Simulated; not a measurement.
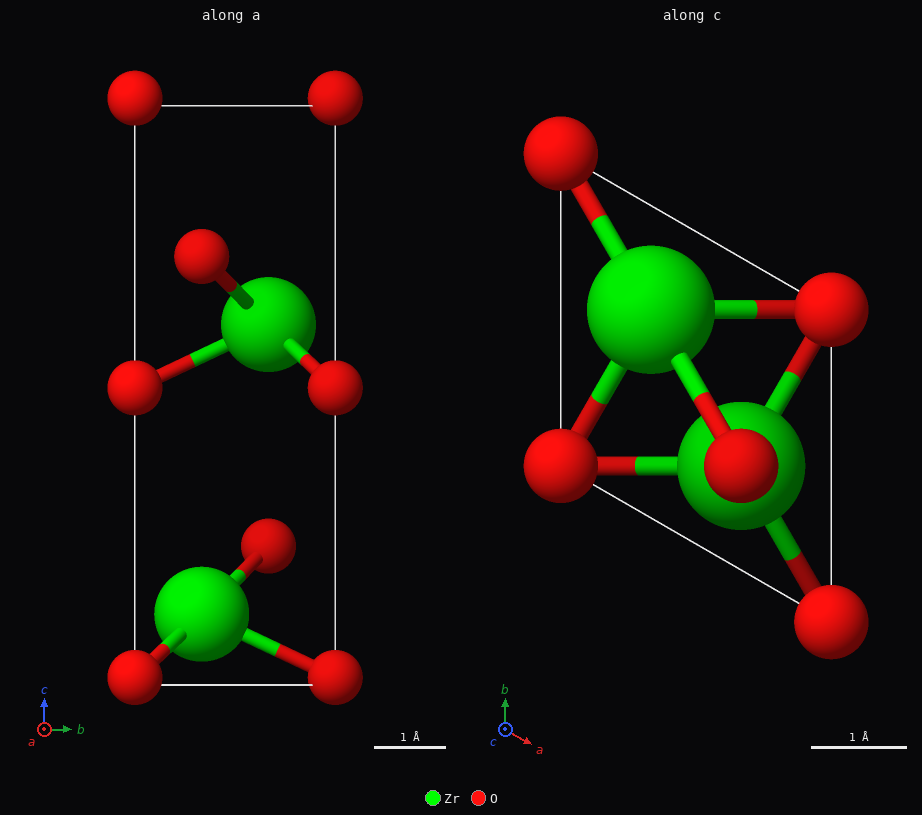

Ball-and-stick representation of a periodic structure, projected along the a axis and along the c axis. The edges of the conventional unit cell are marked.

ZrO₂, space group P6_3mc (No. 186), a = 3.29 Å, b = 3.29 Å, c = 8.23 Å, α = 90.00°, β = 90.00°, γ = 120.00°.

Method used: DFT, r2SCAN+rVV10, plane waves, PAW. It ran with a cutoff energy of 500 eV, k-mesh 12×12×4, Fermi-Dirac smearing of 0.03 eV, no spin polarisation.

What is the electronic character?

An insulator at this level, with a gap of 4.50 eV, indirect; the smallest direct gap is 4.59 eV.

Would the cell expand or shrink if it could?

The computed pressure is 0.0 GPa, close to zero.

Source of the structure: a structure type filled with these elements by a generator (whether the compound takes this form wasn't checked). Earlier steps of the study may have refined or changed the cell and positions. It went into a calculation with the program.

Cost: the r2SCAN+rVV10 single point behind this (6 atoms in its input) needed 23 s on 2 threads of Arm Neoverse V1, with a peak memory of 0.6 GiB. The host was shared, so the time is rough. The program was a development build.
